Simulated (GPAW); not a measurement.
# How the functional moves the magnetism of free-standing square Nb monolayer, spacing 3.069 A

Two starts of free-standing square Nb monolayer, spacing 3.069 A are run at each set of the functional. What moves?

Program: GPAW 26.7.0. Level of theory: several functionals; plane waves with GPAW's PAW setups, scalar-relativistic. Results are calculated unless marked as measured.

**1. The structure**

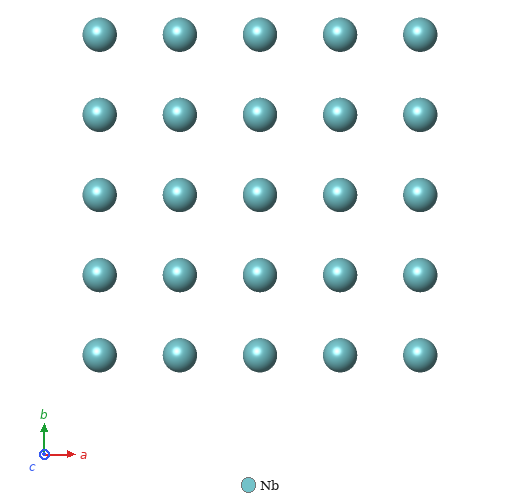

The cell as given, from above (niobium teal). 4×4×1 cells are drawn. Some periodic images of atoms are drawn too.

The cell holds 1 atom: 1 Nb. Cell: a = 3.069 Å, b = 3.069 Å, c = 14.000 Å, α = 90.0°, β = 90.0°, γ = 90.0°. model lattice. Vacuum lies along c.

As a file:

```cif
data_structure
_symmetry_space_group_name_H-M 'P 1'
_symmetry_Int_Tables_number 1
_cell_length_a 3.0690
_cell_length_b 3.0690
_cell_length_c 14.0000
_cell_angle_alpha 90.000
_cell_angle_beta 90.000
_cell_angle_gamma 90.000
_cell_volume 131.86
loop_
_atom_site_label
_atom_site_type_symbol
_atom_site_fract_x
_atom_site_fract_y
_atom_site_fract_z
_atom_site_occupancy
Nb1 Nb 0.00000 0.00000 0.50000 1
```

**2. Set 1 (LDA), start ferro +**

Each set takes another functional on the same cell and mesh.

File order1.py:

```python
import json
import numpy as np
from ase import Atoms
from ase.parallel import paropen, parprint
from gpaw import GPAW

atoms = Atoms(['Nb'],
    cell=[[3.069, 0.0, 0.0],
         [0.0, 3.069, 0.0],
         [0.0, 0.0, 14.0]],
    scaled_positions=[[0.0, 0.0, 0.5]],
    pbc=True,
    magmoms=[1.0])
atoms.calc = GPAW(mode={'name': 'pw', 'ecut': 600},
    xc='LDA',
    kpts={'size': (10, 10, 1), 'gamma': True},
    occupations={'name': 'marzari-vanderbilt', 'width': 0.1},
    convergence={'density': 1e-05, 'energy': 1e-05},
    maxiter=200,
    eigensolver='davidson',
    symmetry={'tolerance': 1e-4},
    txt='order1.txt')
e = atoms.get_potential_energy(force_consistent=True)
res = {'free_energy': e, 'energy_sigma0': atoms.get_potential_energy(), 'fermi_energy': atoms.calc.get_fermi_level()}
res['moments'] = atoms.get_magnetic_moments().tolist()
res['total'] = atoms.get_magnetic_moment()
parprint('site moments (muB):', np.round(res['moments'], 3))
parprint(f"total moment: {res['total']:.3f} muB")
parprint(f'free energy: {e:.6f} eV')
atoms.calc.write('order1.gpw')
with paropen('results.json', 'w') as f:
    json.dump(res, f)
```

Command:

```
$ OMP_NUM_THREADS=1 python3 order1.py > order1.log
```

What it wrote:

```text
site moments (muB): [0.111]
total moment: 0.197 muB
free energy: -7.078593 eV

--- order1.txt ---
Input parameters:
  mode=PW(ecut=600),
  convergence={'density': 1e-05, 'energy': 1e-05},
  eigensolver=Davidson(niter=2),
  kpts=MonkhorstPack(size=(10, 10, 1), gamma=True),
  maxiter=200,
  occupations=Occupations(name='marzari-vanderbilt', width=0.1),
  symmetry=Symmetry(tolerance=0.0001),
  xc=XC(name='LDA')

Diagonalizing LCAO Hamiltonian
Converting LCAO to pw mode
   .-------.
  /|       |
 * |       |
 | |       |
 | |       |
 | |       |
 | |       |
 | |       |
 | |       |
 | |       |
 Nb|       |
 | |       |
 | |       |
 | |       |
 | |       |
 | |       |
 | |       |
 | .-------.
 |/       /
 *-------*

Atoms  # Å, Bohr magnetons
|   | symbol |        x |        y |        z |    initial magnetic moments |
|---|--------|----------|----------|----------|-----------------------------|
| 0 |     Nb | 0.000000 | 0.000000 | 7.000000 | ( 0.0000,  0.0000,  1.0000) |

Unit cell  # Å
| periodic |        x |        y |         z |   lengths |    angles |
|----------|----------|----------|-----------|-----------|-----------|
|      yes | 3.069000 | 0.000000 |  0.000000 |  3.069000 | 90.000000 |
|      yes | 0.000000 | 3.069000 |  0.000000 |  3.069000 | 90.000000 |
|      yes | 0.000000 | 0.000000 | 14.000000 | 14.000000 | 90.000000 |

Number of symmetries: 16

BZ-sampling:
  Number of BZ points: 100
  Number of IBZ points: 21

  Monkhorst-Pack size: [10, 10, 1]
  Monkhorst-Pack shift: [0.05, 0.05, 0.0]

Plane wave coefficients: 4438
Cutoff: 600.0 eV

Spin-components: 2 (collinear spins)
Bands:           13
Projectors:      6
Spin-degeneracy: 1
Datatype:        complex128

Parallelization:
  kpt:    1
  domain: 1
  band:   1

Density:
  Valence electrons: 13.0
  Components: 2
  Grid points: [18 18 80]
  Charge: 0.0  # |e|

Potential:
  Grid points: [18 18 80]

[... setups left out ...]
Reference energy: -103795.530058  # eV

eigensolver:
  Davidson
  Converge bands: occupied
  niter=2

density mixing:
  MSR1-Mixer
  Pratt-step length: 0.05
  Maximum mixing coefficient: 0.75
  Old densities: 10
  SVD Regularization: 0.005
  Good broyden scale: 1.0
  Trust region scale: 1.0
  Backstep threshold: 4.0
  History deletion threshold: 6.0
  Fourier metric: weight=20.0, sigma=0.015

occupation numbers:
  Marzari-Vanderbilt:
    width: 0.1000  # eV

poisson solver:
  ecut: 4800.0  # eV

xc functional:
  name: None

convergence criteria:
- Maximum integral of absolute [dens]ity change: 1e-05 electrons / valence electron
- Maximum [total energy] change in last 3 cyles: 1e-05 eV / valence electron
- Maximum integral of absolute [eigenst]ate change: 4e-08 eV^2 / valence electron
maximum number of iterations: 200

SCF iterations
|iter     |      energy | eigst |  dens |  magmom |
|---------|-------------|-------|-------|---------|
|iter:   1|       0s |   -7.424496 | -0.25 |       |  +0.9884|
|iter:   2|       2s |   -7.350922 | -1.34 | -0.90 |  +0.9674|
|iter:   3|       3s |   -7.076246 | -1.38 | -0.95 |  +0.8759|
|iter:   4|       5s |   -7.072047 | -2.01 | -1.43 |  +0.7637|
|iter:   5|       7s |   -7.073047 | -2.84 | -1.72 |  +0.7142|
|iter:   6|       8s |   -7.075580 | -3.19 | -1.90 |  +0.6115|
|iter:   7|      10s |   -7.076086 | -3.68 | -2.31 |  +0.5734|
|iter:   8|      12s |   -7.077544 | -3.93 | -2.41 |  +0.4343|
|iter:   9|      13s |   -7.078112 | -4.30 | -2.48 |  +0.3599|
|iter:  10|      15s |   -7.078439 | -4.37 | -2.66 |  +0.2537|
|iter:  11|      17s |   -7.078498 | -4.62 | -2.63 |  +0.2741|
|iter:  12|      18s |   -7.078550c| -5.26 | -2.97 |  +0.2236|
|iter:  13|      20s |   -7.078578c| -5.54 | -2.88 |  +0.2208|
|iter:  14|      22s |   -7.078590c| -5.63 | -3.21 |  +0.2049|
|iter:  15|      23s |   -7.078592c| -6.03 | -3.48 |  +0.2038|
|iter:  16|      25s |   -7.078593c| -6.83 | -4.22 |  +0.1989|
|iter:  17|      26s |   -7.078593c| -7.17 | -4.18 |  +0.1977|
|iter:  18|      28s |   -7.078593c| -7.84c| -5.02c|  +0.1973|

Converged in 18 steps
Energy contributions relative to reference atoms: (reference = -103795.530058)

Energy contributions:
  Kinetic:         -18.947224
  Coulomb:          12.522344
  Zero:             -0.025082
  External:          0.000000
  Xc:               -0.628049
  Entropy:          -0.000583
  Spinorbit:         0.000000
  ----------------------------
  Free energy:      -7.078593
  Extrapolated:     -7.078593

dipole moment: (-11.234964, -11.234964, 0.000001)  # |e|*Ang

Total magnetic moment: (0.000000, 0.000000, 0.197298)

Local magnetic moments
|        x |        y |        z |
|----------|----------|----------|
| 0.000000 | 0.000000 | 0.111269 |  # Nb   0

Fermi level: -2.223
Eigenvalues  # (at kpt = [0.000, 0.000, 0.000])
| band index |      eig [eV] | occ [0-1] |      eig [eV] | occ [0-1] |
|------------|---------------|-----------|---------------|-----------|
|          0 |       -57.429 |     1.000 |       -57.354 |     1.000 |
|          1 |       -33.724 |     1.000 |       -33.610 |     1.000 |
|          2 |       -33.169 |     1.000 |       -33.101 |     1.000 |
|          3 |       -33.169 |     1.000 |       -33.101 |     1.000 |
|          4 |        -5.764 |     1.000 |        -5.700 |     1.000 |
|          5 |        -3.800 |     1.000 |        -3.733 |     1.000 |
|          6 |        -2.776 |     1.000 |        -2.642 |     1.000 |
|          7 |        -1.381 |     0.000 |        -1.288 |     0.000 |
|          8 |        -0.364 |     0.000 |        -0.254 |     0.000 |
|          9 |        -0.364 |     0.000 |        -0.254 |     0.000 |
|         10 |         0.844 |     0.000 |         0.912 |     0.000 |
|         11 |         1.942 |     0.000 |         1.966 |     0.000 |
|         12 |         2.942 |     0.000 |         2.967 |     0.000 |

No gap
No difference between direct/indirect transitions
```

Run time: 33 s. Hardware: 1 MPI rank of Intel Xeon Platinum 8488C (Sapphire Rapids), shared host; peak memory 0.24 GiB.

Spin moment in the augmentation sphere by atom:

```
atom  spin moment in the augmentation sphere (μB)
 Nb1                                        0.111
```

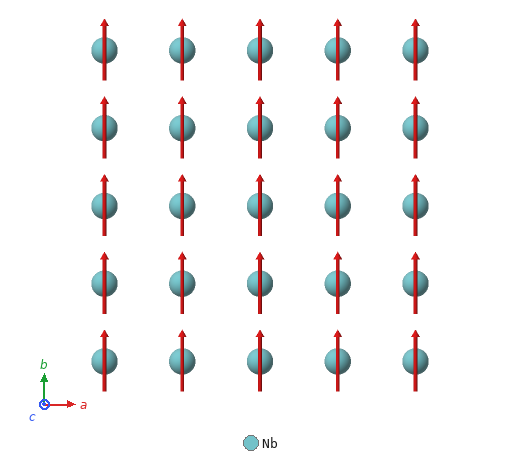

Spin moment in the augmentation sphere as arrows, the longest 0.111 μB. Up and down stand for the sign. Arrows give size and sign along the axis of quantisation, drawn up and down the page. 4×4×1 cells are drawn. Some periodic images of atoms are drawn too.

Numbers from this step:

```yaml
magnetization: 0.1973 μB
final_state: weakly magnetic
```

After 18 cycles the largest moment is only 0.111 μB.

**3. Set 1 (LDA), start antiferro q=(0,1/2,0) +-**

The second start gives the energy difference between the two end states, the quantity that is followed from set to set. Its q is in fractions of the reciprocal vectors of the first run's cell.

order2.py is the script of step 2 with these lines changed:

```diff
@@ -6,12 +6,13 @@
 
-atoms = Atoms(['Nb'],
+atoms = Atoms(['Nb', 'Nb'],
     cell=[[3.069, 0.0, 0.0],
-         [0.0, 3.069, 0.0],
+         [0.0, 6.138, 0.0],
          [0.0, 0.0, 14.0]],
-    scaled_positions=[[0.0, 0.0, 0.5]],
+    scaled_positions=[[0.0, 0.0, 0.5],
+         [0.0, 0.5, 0.5]],
     pbc=True,
-    magmoms=[1.0])
+    magmoms=[1.0, -1.0])
 atoms.calc = GPAW(mode={'name': 'pw', 'ecut': 600},
     xc='LDA',
-    kpts={'size': (10, 10, 1), 'gamma': True},
+    kpts={'size': (10, 5, 1), 'gamma': True},
     occupations={'name': 'marzari-vanderbilt', 'width': 0.1},
@@ -21,3 +22,3 @@
     symmetry={'tolerance': 1e-4},
-    txt='order1.txt')
+    txt='order2.txt')
 e = atoms.get_potential_energy(force_consistent=True)
@@ -29,3 +30,3 @@
 parprint(f'free energy: {e:.6f} eV')
-atoms.calc.write('order1.gpw')
+atoms.calc.write('order2.gpw')
 with paropen('results.json', 'w') as f:
```

Command:

```
$ OMP_NUM_THREADS=1 python3 order2.py > order2.log
```

What it wrote:

```text
site moments (muB): [ 0.243 -0.241]
total moment: 0.004 muB
free energy: -14.157257 eV

--- order2.txt ---
Input parameters:
  mode=PW(ecut=600),
  convergence={'density': 1e-05, 'energy': 1e-05},
  eigensolver=Davidson(niter=2),
  kpts=MonkhorstPack(size=(10, 5, 1), gamma=True),
  maxiter=200,
  occupations=Occupations(name='marzari-vanderbilt', width=0.1),
  symmetry=Symmetry(tolerance=0.0001),
  xc=XC(name='LDA')

Diagonalizing LCAO Hamiltonian
Converting LCAO to pw mode
     .-------.
    /|       |
   / |       |
  /  |       |
 *   |       |
 |   |       |
 |   |       |
 |   |       |
 |   |       |
 |   |       |
 | Nb|       |
 |   |       |
 Nb  |       |
 |   |       |
 |   |       |
 |   |       |
 |   |       |
 |   .-------.
 |  /       /
 | /       /
 |/       /
 *-------*

Atoms  # Å, Bohr magnetons
|   | symbol |        x |        y |        z |    initial magnetic moments |
|---|--------|----------|----------|----------|-----------------------------|
| 0 |     Nb | 0.000000 | 0.000000 | 7.000000 | ( 0.0000,  0.0000,  1.0000) |
| 1 |     Nb | 0.000000 | 3.069000 | 7.000000 | ( 0.0000,  0.0000, -1.0000) |

Number of symmetries: 8

BZ-sampling:
  Number of BZ points: 50
  Number of IBZ points: 18

  Monkhorst-Pack size: [10, 5, 1]
  Monkhorst-Pack shift: [0.05, 0.0, 0.0]

Plane wave coefficients: 8844
Cutoff: 600.0 eV

Spin-components: 2 (collinear spins)
Bands:           20
Projectors:      12
Spin-degeneracy: 1
Datatype:        complex128

Parallelization:
  kpt:    1
  domain: 1
  band:   1

Density:
  Valence electrons: 26.0
  Components: 2
  Grid points: [18 35 80]
  Charge: 0.0  # |e|

[...]
|iter:  20|      81s |  -14.157256c| -6.14 | -4.89 |  +0.0034|
|iter:  21|      85s |  -14.157256c| -6.59 | -5.17c|  +0.0035|
|iter:  22|      89s |  -14.157257c| -6.86 | -5.31c|  +0.0036|
|iter:  23|      93s |  -14.157257c| -7.50c| -5.49c|  +0.0037|

Converged in 23 steps
Energy contributions relative to reference atoms: (reference = -207591.060117)

Energy contributions:
  Kinetic:         -37.597475
  Coulomb:          24.834148
  Zero:             -0.051253
  External:          0.000000
  Xc:               -1.339591
  Entropy:          -0.003086
  Spinorbit:         0.000000
  ----------------------------
  Free energy:     -14.157257
  Extrapolated:    -14.157257

dipole moment: (-22.468753, -22.468745, 0.000003)  # |e|*Ang

Total magnetic moment: (0.000000, 0.000000, 0.003727)

Local magnetic moments
|        x |        y |         z |
|----------|----------|-----------|
| 0.000000 | 0.000000 |  0.243457 |  # Nb   0
| 0.000000 | 0.000000 | -0.241345 |  # Nb   1

Fermi level: -2.217
Eigenvalues  # (at kpt = [0.000, 0.000, 0.000])
| band index |      eig [eV] | occ [0-1] |      eig [eV] | occ [0-1] |
|------------|---------------|-----------|---------------|-----------|
|          0 |       -57.433 |     1.000 |       -57.433 |     1.000 |
|        ... |               |           |               |           |
|          5 |       -33.180 |     1.000 |       -33.179 |     1.000 |
|          6 |       -33.103 |     1.000 |       -33.103 |     1.000 |
|          7 |       -33.029 |     1.000 |       -33.028 |     1.000 |
|          8 |        -5.732 |     1.000 |        -5.731 |     1.000 |
[...]
|         16 |        -0.754 |     0.000 |        -0.753 |     0.000 |
|         17 |        -0.324 |     0.000 |        -0.323 |     0.000 |
|         18 |        -0.287 |     0.000 |        -0.286 |     0.000 |
|         19 |         0.019 |     0.000 |         0.020 |     0.000 |

No gap
No difference between direct/indirect transitions
```

Run time: 1.7 min. Hardware: 1 MPI rank; peak memory 0.38 GiB.

Spin moment in the augmentation sphere by atom:

```
atom  spin moment in the augmentation sphere (μB)
 Nb1                                        0.243
 Nb2                                       -0.241
```

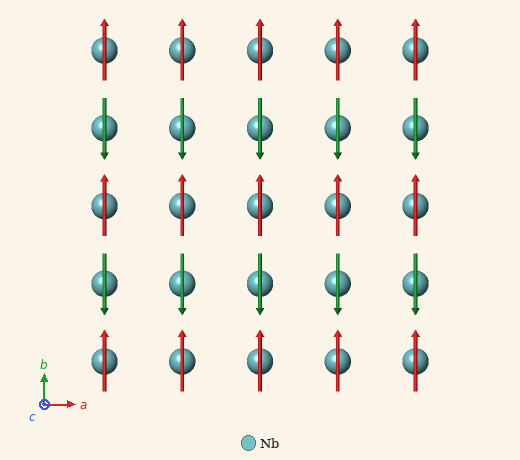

Spin moment in the augmentation sphere as arrows, the longest 0.243 μB. Up and down stand for the sign. Arrows give size and sign along the axis of quantisation, drawn up and down the page. The two directions have two colours. 4×2×1 cells are drawn. Some periodic images of atoms are drawn too.

Read from the output:

```
magnetization : 0 μB
final state   : antiferromagnetic
```

This start lies -0.0 meV a seeded atom from the first; its largest moment is 0.243 μB.

**4. Set 2 (PBE), start ferro +**

order1.py is the script of step 2 with these lines changed:

```diff
@@ -14,3 +14,3 @@
 atoms.calc = GPAW(mode={'name': 'pw', 'ecut': 600},
-    xc='LDA',
+    xc='PBE',
     kpts={'size': (10, 10, 1), 'gamma': True},
```

Command:

```
$ OMP_NUM_THREADS=1 python3 order1.py > order1.log
```

What it wrote:

```text
site moments (muB): [0.401]
total moment: 0.701 muB
free energy: -6.596273 eV

--- order1.txt ---
Input parameters:
  mode=PW(ecut=600),
  convergence={'density': 1e-05, 'energy': 1e-05},
  eigensolver=Davidson(niter=2),
  kpts=MonkhorstPack(size=(10, 10, 1), gamma=True),
  maxiter=200,
  occupations=Occupations(name='marzari-vanderbilt', width=0.1),
  symmetry=Symmetry(tolerance=0.0001),
  xc=XC(name='PBE')

[...]
|          3 |       -33.061 |     1.000 |       -32.774 |     1.000 |
|          4 |        -5.555 |     1.000 |        -5.278 |     1.000 |
[...]
|          9 |        -0.213 |     0.000 |         0.143 |     0.000 |
|         10 |         1.107 |     0.000 |         1.350 |     0.000 |
|         11 |         1.899 |     0.000 |         2.058 |     0.000 |
|         12 |         2.882 |     0.000 |         3.064 |     0.000 |

No gap
No difference between direct/indirect transitions


[key lines of the parts left out:]
Free energy:      -6.596273
Converged in 17 steps
dipole moment: (-11.211088, -11.211088, 0.000001)  # |e|*Ang
Fermi level: -1.902
```

It took 31 s on 1 MPI rank; peak memory 0.24 GiB.

Read from the output:

```
magnetization  : 0.7011 μB
final state    : ferromagnetic
largest moment : 0.4014 μB
```

The largest moment moves by +0.29 μB from set 1, at 0.92 times its CPU time.

**5. Set 2 (PBE), start antiferro q=(0,1/2,0) +-**

order2.py is the script of step 3 with these lines changed:

```diff
@@ -15,3 +15,3 @@
 atoms.calc = GPAW(mode={'name': 'pw', 'ecut': 600},
-    xc='LDA',
+    xc='PBE',
     kpts={'size': (10, 5, 1), 'gamma': True},
```

Command:

```
$ OMP_NUM_THREADS=1 python3 order2.py > order2.log
```

What it wrote:

```text
site moments (muB): [ 1.485 -1.485]
total moment: 0.000 muB
free energy: -13.312232 eV

--- order2.txt ---
Input parameters:
  mode=PW(ecut=600),
  convergence={'density': 1e-05, 'energy': 1e-05},
  eigensolver=Davidson(niter=2),
  kpts=MonkhorstPack(size=(10, 5, 1), gamma=True),
  maxiter=200,
  occupations=Occupations(name='marzari-vanderbilt', width=0.1),
  symmetry=Symmetry(tolerance=0.0001),
  xc=XC(name='PBE')

[...]
|          7 |       -32.240 |     1.000 |       -32.240 |     1.000 |
|          8 |        -5.486 |     1.000 |        -5.486 |     1.000 |
[...]
|         16 |        -0.554 |     0.000 |        -0.554 |     0.000 |
|         17 |        -0.496 |     0.000 |        -0.496 |     0.000 |
|         18 |         0.450 |     0.000 |         0.450 |     0.000 |
|         19 |         1.160 |     0.000 |         1.160 |     0.000 |

No gap
No difference between direct/indirect transitions


[key lines of the parts left out:]
Free energy:     -13.312232
Converged in 37 steps
dipole moment: (-22.392653, -22.392653, 0.000003)  # |e|*Ang
Fermi level: -1.875
```

Elapsed: 2.8 min, on 1 MPI rank; peak memory 0.4 GiB.

Numbers from this step:

```yaml
magnetization: 0 μB
final_state: antiferromagnetic
largest_moment: 1.485 μB
```

This start lies -59.8 meV a seeded atom from the first, a change of -59.8 meV since set 1; its largest moment is 1.48 μB.

**6. Set 3 (revPBE), start ferro +**

order1.py is the script of step 4 with these lines changed:

```diff
@@ -14,3 +14,3 @@
 atoms.calc = GPAW(mode={'name': 'pw', 'ecut': 600},
-    xc='PBE',
+    xc='revPBE',
     kpts={'size': (10, 10, 1), 'gamma': True},
```

Command:

```
$ OMP_NUM_THREADS=1 python3 order1.py > order1.log
```

What it wrote:

```text
gpaw.KohnShamConvergenceError

--- order1.txt ---
Input parameters:
  mode=PW(ecut=600),
  convergence={'density': 1e-05, 'energy': 1e-05},
  eigensolver=Davidson(niter=2),
  kpts=MonkhorstPack(size=(10, 10, 1), gamma=True),
  maxiter=200,
  occupations=Occupations(name='marzari-vanderbilt', width=0.1),
  symmetry=Symmetry(tolerance=0.0001),
  xc=XC(name='revPBE')

Diagonalizing LCAO Hamiltonian
Converting LCAO to pw mode
   .-------.
  /|       |
 * |       |
 | |       |
 | |       |
 | |       |
 | |       |
 | |       |
[...]
Nb|       |
[...]
|iter:   2|       2s |   -6.555371 | -1.26 | -0.95 |  +0.9725|
|iter:   3|       4s |   -6.350248 | -1.33 | -1.00 |  +0.9565|
|iter:   4|       6s |   -6.362359 | -1.89 | -1.52 |  +0.8972|
|iter:   5|       8s |   -6.366262 | -2.58 | -1.74 |  +0.8720|
|iter:   6|      10s |   -6.371840 | -2.81 | -1.95 |  +0.8284|
[...]
[... 180 iterations left out ...]
[...]
|iter: 197|     325s |   -6.377338 | -5.12 | -2.36 |  +1.2175|
|iter: 198|     326s |   -6.378383 | -4.56 | -2.31 |  +1.2726|
|iter: 199|     328s |   -6.377445 | -4.90 | -2.29 |  +1.2246|
|iter: 200|     329s |   -6.376965 | -4.43 | -2.30 |  +1.1919|
```

Wall time 5.6 min (1 MPI rank); peak memory 0.26 GiB.

No converged result was reached; the numbers in the log don't describe the system.

A smaller mixing step or another start is the usual next try.

**7. Set 3 (revPBE), start antiferro q=(0,1/2,0) +-**

order2.py is the script of step 5 with these lines changed:

```diff
@@ -15,3 +15,3 @@
 atoms.calc = GPAW(mode={'name': 'pw', 'ecut': 600},
-    xc='PBE',
+    xc='revPBE',
     kpts={'size': (10, 5, 1), 'gamma': True},
```

Command:

```
$ OMP_NUM_THREADS=1 python3 order2.py > order2.log
```

What it wrote:

```text
site moments (muB): [ 1.555 -1.555]
total moment: 0.000 muB
free energy: -12.936527 eV

--- order2.txt ---
Input parameters:
  mode=PW(ecut=600),
  convergence={'density': 1e-05, 'energy': 1e-05},
  eigensolver=Davidson(niter=2),
  kpts=MonkhorstPack(size=(10, 5, 1), gamma=True),
  maxiter=200,
  occupations=Occupations(name='marzari-vanderbilt', width=0.1),
  symmetry=Symmetry(tolerance=0.0001),
  xc=XC(name='revPBE')
[...]
|          7 |       -32.100 |     1.000 |       -32.100 |     1.000 |
|          8 |        -5.379 |     1.000 |        -5.379 |     1.000 |
[...]
|         16 |        -0.402 |     0.000 |        -0.402 |     0.000 |
|         17 |        -0.365 |     0.000 |        -0.365 |     0.000 |
|         18 |         0.622 |     0.000 |         0.622 |     0.000 |
|         19 |         1.380 |     0.000 |         1.380 |     0.000 |

No gap
No difference between direct/indirect transitions


[key lines of the parts left out:]
Free energy:     -12.936527
Converged in 26 steps
dipole moment: (-22.383696, -22.383694, 0.000003)  # |e|*Ang
Fermi level: -1.791
```

Elapsed: 2.1 min, on 1 MPI rank; peak memory 0.4 GiB.

Numbers from this step:

```
magnetization  : 0 μB
final state    : antiferromagnetic
largest moment : 1.555 μB
```

The largest moment moves by +0.07 μB from set 2, at 0.73 times its CPU time.

(Part 1 of 2 ends here.)

[Logs and program files are shortened in this print: banners, set-up blocks, solver, clock and traceback lines can be left out without a mark of their own.]

[Logs are printed without paths, hosts, clocks, repeated set-up lines and the standing remarks that a program may print on its own settings, such as how far it seeks lower states.]

[Hosts, paths, dates, database ids (printed as entryN), source tags and the programs' standing remarks are cut or masked in the printed files.]

[Where a cell is said to come from a database of computed structures, the database is the Materials Project.]
